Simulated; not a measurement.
# Band-structure calculation, with input and output: HfV$_{2}$ (part 2 of 2)

HfV$_{2}$ (Fd-3m, 6 atoms in the cell); DFT, LDA, all-electron LAPW, scalar-relativistic, no spin polarisation; 8×8×8 k-mesh, Fermi–Dirac smearing of 0.05 eV.

Geometry of the input (Å; fractional positions):
```
0.0000  3.5678  3.5678
3.5678  0.0000  3.5678
3.5678  3.5678  0.0000
Hf 0.1250  0.1250  0.1250
Hf -0.1250  -0.1250  -0.1250
V  0.5000  0.5000  0.5000
V  0.5000  0.5000  -0.0000
V  0.5000  -0.0000  0.5000
V  0.0000  0.5000  0.5000
```

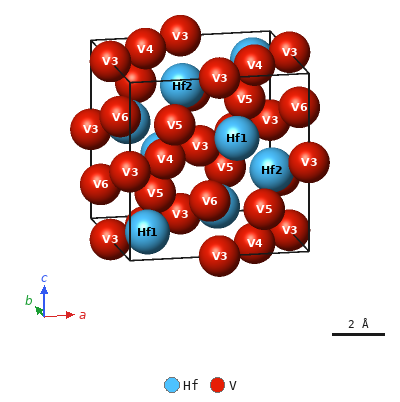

Fig. 1: The structure as given in the input (spheres-only view of the cell 4 times as large as that of the calculation, set on its symmetry axes, seen slightly off an axis; atoms are numbered from 1 in the order of the input). An atom can appear more than once, as a periodic image.

Output, continued
```
  k-point 1: bands = ["-351.8672", "-351.8672", "-351.8672", "-351.8672", "-351.8672", "-351.8672", "-180.2457", "-180.2457", "-180.2457", "-180.2457", "-180.2457", "-180.2457", "-180.2427", "-180.2427", "-180.2427", "-180.2427", "-43.2214", "-42.9892", "-42.9821", "-42.9821", "-41.1564", "-41.1036", "-18.1053", "-17.6003", "-17.5957", "-17.5957", "-17.4329", "-17.4329", "-17.0050", "-17.0050", "-16.9883", "-16.8478", "-16.8102", "-16.8102", "-10.0218", "-10.0218", "-10.0138", "-9.7207", "-9.7093", "-9.7093", "8.8098", "8.8235", "8.8235", "8.8243", "8.8329", "8.8351", "8.8351", "8.8544", "8.8544", "8.8561", "8.8655", "8.8655", "8.8655", "8.8669", "12.9860", "16.1740", "17.1086", "17.1086", "17.1598", "17.8243", "18.1183", "18.1183", "18.7963", "18.7963", "19.2372", "19.2372", "19.9020", "20.0126", "20.0126", "21.2250", "21.2613", "21.2613", "21.6317", "21.6317", "21.8711", "21.9418", "21.9418", "22.0032", "23.3406", "23.3406", "23.9949", "23.9949"]
  k-point 2: bands = ["-351.8672", "-351.8672", "-351.8672", "-351.8672", "-351.8672", "-351.8672", "-180.2457", "-180.2457", "-180.2457", "-180.2457", "-180.2457", "-180.2457", "-180.2427", "-180.2427", "-180.2427", "-180.2427", "-43.2025", "-43.0083", "-42.9822", "-42.9822", "-41.1526", "-41.1080", "-18.0280", "-17.5651", "-17.5641", "-17.5641", "-17.4056", "-17.4056", "-17.0568", "-17.0568", "-16.9882", "-16.9686", "-16.8213", "-16.8213", "-10.0269", "-10.0269", "-10.0062", "-9.7340", "-9.7019", "-9.7019", "8.8127", "8.8236", "8.8236", "8.8238", "8.8335", "8.8390", "8.8390", "8.8506", "8.8506", "8.8546", "8.8642", "8.8642", "8.8647", "8.8657", "13.5402", "16.3109", "17.1617", "17.1617", "17.2212", "17.3765", "18.2432", "18.2432", "18.9070", "18.9070", "19.3200", "19.3200", "19.4152", "19.8349", "19.8349", "20.9572", "21.3111", "21.3111", "21.4940", "21.5484", "21.5484", "21.8248", "22.0712", "22.0712", "23.0339", "23.0339", "23.9542", "23.9542"]
  k-point 28: bands = ["-351.8672", "-351.8672", "-351.8672", "-351.8672", "-351.8672", "-351.8672", "-180.2457", "-180.2457", "-180.2457", "-180.2457", "-180.2457", "-180.2457", "-180.2427", "-180.2427", "-180.2427", "-180.2427", "-43.1056", "-43.1056", "-42.9825", "-42.9825", "-41.1310", "-41.1310", "-17.6524", "-17.6524", "-17.4526", "-17.4526", "-17.2763", "-17.2763", "-17.2697", "-17.2697", "-17.0824", "-17.0824", "-16.9085", "-16.9085", "-10.0700", "-10.0700", "-9.8657", "-9.8657", "-9.6638", "-9.6638", "8.8217", "8.8217", "8.8318", "8.8318", "8.8338", "8.8338", "8.8445", "8.8445", "8.8496", "8.8496", "8.8572", "8.8572", "8.8633", "8.8633", "16.2054", "16.2054", "16.4939", "16.4939", "18.0852", "18.0852", "18.2931", "18.2931", "18.8185", "18.8185", "18.8330", "18.8330", "19.5827", "19.5827", "19.6639", "19.6639", "20.1618", "20.1618", "21.1561", "21.1561", "22.3862", "22.3862", "22.4822", "22.4822", "23.0456", "23.0456", "23.6136", "23.6136"]
--- Löwdin populations: 6 sites ---
  site symbol       q [e]
     0     Hf     72.1541
     1     Hf     72.1541
     2      V     22.8123
     3      V     22.8123
     4      V     22.8123
     5      V     22.8123
  spilling = 0.001875 (of n_electrons = 236.000000)
```

File dos.tsv
```
# E-E_F[eV]	g_bin_mean(E)[states/eV]	N(E)
# format = dft-dos/2
# fermi_ev = 19.547348
# fermi_mp_grid = 8 8 8
# fermi_mp_shift = 0 0 0
# tetrahedron_fermi_ev = 19.557081
# g_bin_mean(E): the states in a bin one row spacing wide, centred on E, divided by that spacing. States that the method places at a single energy (under output.dos.method: tetrahedron, those of a tetrahedron whose four corners have one energy) are counted whole in the row whose bin holds that energy (on the edge of two bins, in the lower row). The sum of g_bin_mean over a run of rows, times the row spacing, is the number of states from half a spacing under the first of them to half a spacing over the last (a plain sum, not the trapezoid rule).
-14.000000	0.000000e0	8.000000e1
-13.800000	0.000000e0	8.000000e1
-13.600000	0.000000e0	8.000000e1
-13.400000	0.000000e0	8.000000e1
-13.200000	0.000000e0	8.000000e1
-13.000000	0.000000e0	8.000000e1
-12.800000	0.000000e0	8.000000e1
-12.600000	0.000000e0	8.000000e1
-12.400000	0.000000e0	8.000000e1
-12.200000	0.000000e0	8.000000e1
-12.000000	0.000000e0	8.000000e1
-11.800000	0.000000e0	8.000000e1
-11.600000	0.000000e0	8.000000e1
-11.400000	0.000000e0	8.000000e1
-11.200000	0.000000e0	8.000000e1
-11.000000	0.000000e0	8.000000e1
-10.800000	7.480819e1	8.000000e1
-10.600000	6.519181e1	1.080000e2
-10.400000	0.000000e0	1.080000e2
-10.200000	0.000000e0	1.080000e2
-10.000000	0.000000e0	1.080000e2
-9.800000	0.000000e0	1.080000e2
-9.600000	0.000000e0	1.080000e2
-9.400000	0.000000e0	1.080000e2
-9.200000	0.000000e0	1.080000e2
-9.000000	0.000000e0	1.080000e2
-8.800000	0.000000e0	1.080000e2
-8.600000	0.000000e0	1.080000e2
-8.400000	0.000000e0	1.080000e2
-8.200000	0.000000e0	1.080000e2
-8.000000	0.000000e0	1.080000e2
-7.800000	0.000000e0	1.080000e2
-7.600000	0.000000e0	1.080000e2
-7.400000	0.000000e0	1.080000e2
-7.200000	0.000000e0	1.080000e2
-7.000000	0.000000e0	1.080000e2
-6.800000	1.365782e-3	1.080000e2
-6.600000	1.077569e-1	1.080060e2
-6.400000	2.021818e-1	1.080399e2
-6.200000	2.881582e-1	1.080892e2
-6.000000	3.435802e-1	1.081528e2
-5.800000	4.067929e-1	1.082276e2
-5.600000	4.730994e-1	1.083157e2
-5.400000	5.361433e-1	1.084166e2
-5.200000	6.040636e-1	1.085304e2
-5.000000	6.805979e-1	1.086587e2
-4.800000	7.767175e-1	1.088034e2
-4.600000	1.003620e0	1.089755e2
-4.400000	1.115804e0	1.092029e2
-4.200000	1.020162e0	1.094132e2
-4.000000	1.059296e0	1.096182e2
-3.800000	1.048565e0	1.098259e2
-3.600000	1.449247e0	1.100809e2
-3.400000	2.753410e0	1.103933e2
-3.200000	5.407080e0	1.112510e2
-3.000000	6.923788e0	1.127634e2
-2.800000	4.699014e0	1.137503e2
-2.600000	3.778900e0	1.145475e2
-2.400000	4.817871e0	1.154554e2
-2.200000	4.069197e0	1.163188e2
-2.000000	4.105467e0	1.170996e2
-1.800000	4.056416e0	1.179284e2
-1.600000	5.509020e0	1.188908e2
-1.400000	4.510476e0	1.199661e2
-1.200000	7.427768e0	1.207761e2
-1.000000	1.147390e1	1.228613e2
-0.800000	7.987556e0	1.249114e2
-0.600000	1.759331e1	1.270979e2
-0.400000	1.517360e1	1.305418e2
-0.200000	1.338228e1	1.335613e2
0.000000	1.093157e1	1.358838e2
0.200000	8.603883e0	1.382800e2
0.400000	2.250733e0	1.391364e2
0.600000	2.249643e0	1.394088e2
0.800000	2.857446e0	1.400524e2
1.000000	3.134222e0	1.406401e2
1.200000	3.703015e0	1.413151e2
1.400000	4.594447e0	1.421369e2
1.600000	9.000426e0	1.432022e2
1.800000	1.095258e1	1.458477e2
2.000000	7.498429e0	1.473470e2
2.200000	4.223500e0	1.485073e2
2.400000	6.966939e0	1.496188e2
2.600000	1.161816e1	1.514636e2
2.800000	8.141852e0	1.535429e2
3.000000	1.047992e1	1.553423e2
3.200000	5.869750e0	1.569213e2
3.400000	9.299975e0	1.583387e2
3.600000	2.073138e0	1.597146e2
3.800000	1.804289e0	1.599854e2
4.000000	5.995048e0	1.607763e2
4.200000	5.295273e0	1.619475e2
4.400000	6.159546e0	1.633192e2
4.600000	1.133661e0	1.638421e2
4.800000	3.456169e-1	1.639724e2
5.000000	3.074478e-2	1.639997e2
5.200000	0.000000e0	1.640000e2
5.400000	0.000000e0	1.640000e2
5.600000	0.000000e0	1.640000e2
5.800000	0.000000e0	1.640000e2
6.000000	0.000000e0	1.640000e2
6.200000	0.000000e0	1.640000e2
6.400000	0.000000e0	1.640000e2
6.600000	0.000000e0	1.640000e2
6.800000	0.000000e0	1.640000e2
7.000000	0.000000e0	1.640000e2
7.200000	0.000000e0	1.640000e2
7.400000	0.000000e0	1.640000e2
7.600000	0.000000e0	1.640000e2
7.800000	0.000000e0	1.640000e2
8.000000	0.000000e0	1.640000e2
```

File populations.tsv
```
# site	symbol	l	j	q
# orbitals = lowdin
# n_electrons = 236.000000
# spilling = 0.001875
# projection_atom_Hf: 1s2 2s2 2p6 3s2 3p6 3d10 4s2 4p6 4d10 4f14 5s2 5p6 5d2 6s2
# projection_atom_V: 1s2 2s2 2p6 3s2 3p6 3d3 4s2
0	Hf	0_1S	-	1.999999
0	Hf	0_2S	-	1.999979
0	Hf	0_3S	-	1.999753
0	Hf	0_4S	-	1.997393
0	Hf	0_5S	-	1.957535
0	Hf	0_6S	-	0.869821
0	Hf	1_2P	-	6.000000
0	Hf	1_3P	-	5.999994
0	Hf	1_4P	-	5.999887
0	Hf	1_5P	-	5.979709
0	Hf	2_3D	-	9.999997
0	Hf	2_4D	-	9.999957
0	Hf	2_5D	-	3.354002
0	Hf	3_4F	-	13.996104
1	Hf	0_1S	-	1.999999
1	Hf	0_2S	-	1.999979
1	Hf	0_3S	-	1.999753
1	Hf	0_4S	-	1.997393
1	Hf	0_5S	-	1.957535
1	Hf	0_6S	-	0.869821
1	Hf	1_2P	-	6.000000
1	Hf	1_3P	-	5.999994
1	Hf	1_4P	-	5.999887
1	Hf	1_5P	-	5.979709
1	Hf	2_3D	-	9.999997
1	Hf	2_4D	-	9.999957
1	Hf	2_5D	-	3.354002
1	Hf	3_4F	-	13.996104
2	V	0_1S	-	1.999962
2	V	0_2S	-	1.997925
2	V	0_3S	-	1.952384
2	V	0_4S	-	0.781397
2	V	1_2P	-	5.999955
2	V	1_3P	-	5.983895
2	V	2_3D	-	4.096768
3	V	0_1S	-	1.999962
3	V	0_2S	-	1.997925
3	V	0_3S	-	1.952384
3	V	0_4S	-	0.781397
3	V	1_2P	-	5.999955
3	V	1_3P	-	5.983895
3	V	2_3D	-	4.096768
4	V	0_1S	-	1.999962
4	V	0_2S	-	1.997925
4	V	0_3S	-	1.952384
4	V	0_4S	-	0.781397
4	V	1_2P	-	5.999955
4	V	1_3P	-	5.983895
4	V	2_3D	-	4.096768
5	V	0_1S	-	1.999962
5	V	0_2S	-	1.997925
5	V	0_3S	-	1.952384
5	V	0_4S	-	0.781397
5	V	1_2P	-	5.999955
5	V	1_3P	-	5.983895
5	V	2_3D	-	4.096768
```

Key numbers

```csv
quantity,value
outcome,converged
space group (tolerance 0.01 Å),Fd-3m (227)
electrons in bands (core shells apart),136
free energy,−923132.6442 eV
Fermi energy,19.547 eV
pressure,−0.01 GPa
electronic character,metal
largest force (length of the vector),under 0.001 eV/Å
hardware,"2 threads of Arm Neoverse V2, 24 GiB of memory available, shared host"
wall time,73 s (CPU time 2.4 min)
peak memory,0.75 GiB
```

Remarks

The run has no spin polarisation, so a magnetic state may lie lower. Spin–orbit coupling is left out, which matters for Hf.
